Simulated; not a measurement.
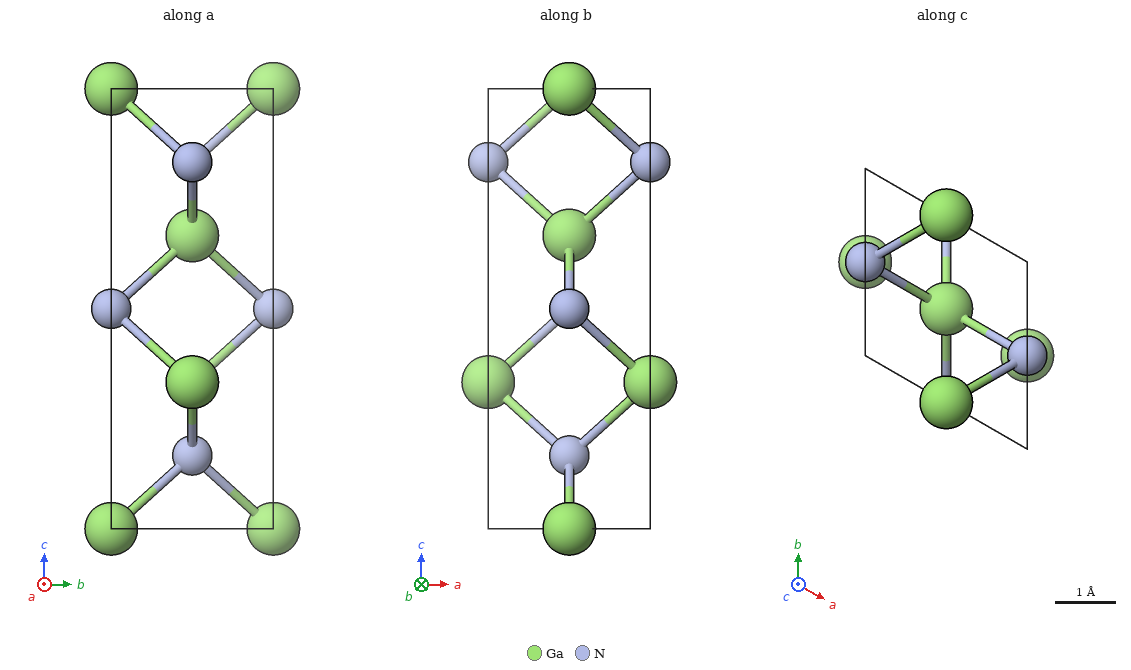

A ball-and-stick rendering, viewed along the a axis, along the b axis and along the c axis. The conventional unit cell is outlined; an atom on or near a face, edge or corner is repeated at each equivalent position.

Lattice parameters: a = 3.1638 Å, b = 3.1638 Å, c = 7.4391 Å, α = 90.000°, β = 90.000°, γ = 120.000°.

Q: Set out the cell and atoms as a CIF with its space group and independent sites.

A:
```cif
data_structure
_symmetry_space_group_name_H-M 'P 64 2 2'
_symmetry_Int_Tables_number 181
_cell_length_a 3.1638
_cell_length_b 3.1638
_cell_length_c 7.4391
_cell_angle_alpha 90.000
_cell_angle_beta 90.000
_cell_angle_gamma 120.000
_cell_volume 64.49
loop_
_atom_site_label
_atom_site_type_symbol
_atom_site_symmetry_multiplicity
_atom_site_Wyckoff_symbol
_atom_site_fract_x
_atom_site_fract_y
_atom_site_fract_z
_atom_site_occupancy
Ga1 Ga 3 c 0.0000 0.5000 0.3333 1
N1 N 3 d 0.5000 0.5000 0.1667 1
```

The cell started as a structure type filled with these elements by a generator (whether the compound takes this form wasn't checked). What is shown is the relaxed result from DFT PBE, scalar-relativistic, plane waves, PAW.

The PBE cell relaxation behind this (6 atoms in its input) took 48 s (wall time) on one thread of Arm Neoverse V1, with a peak memory of 0.37 GiB. The command was `dft run input.yaml --threads 1 --pin off --max-ram 2560MiB --backend cpu --events-out ev --progress --plain --runs-dir out`. The host was shared with other jobs. The program was a development build.
